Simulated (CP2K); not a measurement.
System: InPd, space group Fm-3m (No. 225) (cell built by us, not taken from a database).

The given structure:
```
In Pd
1.0
     3.88353    0.00000    0.00000
     1.94176    3.36324    0.00000
     1.94176    1.12108    3.17089
In Pd
1 1
Direct
  0.00000 0.00000 0.00000
  0.50000 0.50000 0.50000
```

How it was computed, with CP2K 2026.2: DFT in Gaussian orbitals with a plane-wave density, no spin polarisation; energies at scaled volumes of the given cell, shape and fractions fixed, counted from the fit's minimum, third-order Birch-Murnaghan fit. Level: PBEsol.

- k mesh: 8×8×8
- occupations: Fermi–Dirac
- smearing width: 0.05 eV
- potentials: GTH PBE with UZH TZVP basis
- density cutoff: 6803 eV
- program settings: ngrids 4, basis sets In TZVP-MOLOPT-PBE-GTH-q13, basis sets Pd TZVP-MOLOPT-PBE-GTH-q18, cutoff ry 500 Ry, rel cutoff ry 60 Ry

Describe the result: the energy and pressure against volume. The volume takes the values 19.47, 19.88, 20.29, 20.71, 21.12, 21.54, 21.95 Å³/atom.

A third-order Birch–Murnaghan fit gives V0 = 19.84 Å³/atom, B0 = 104 GPa and B′ = 5.3. The energy is 2.40 meV/atom at volume 19.47 Å³/atom and 58.60 meV/atom at 21.95 Å³/atom; the lowest computed point is at volume 19.88 Å³/atom (0.03 meV/atom), in a single well. The pressure falls from 2.08 GPa at volume 19.47 Å³/atom to −8.00 GPa at 21.95 Å³/atom, and changes sign near 19.84 Å³/atom.

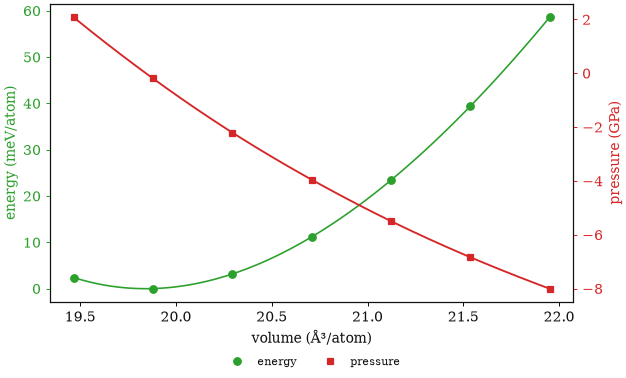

The PBEsol equation of state behind this (2 atoms in its input) took 12 min of wall time on one thread of Arm Neoverse V2. The host was shared with other jobs.
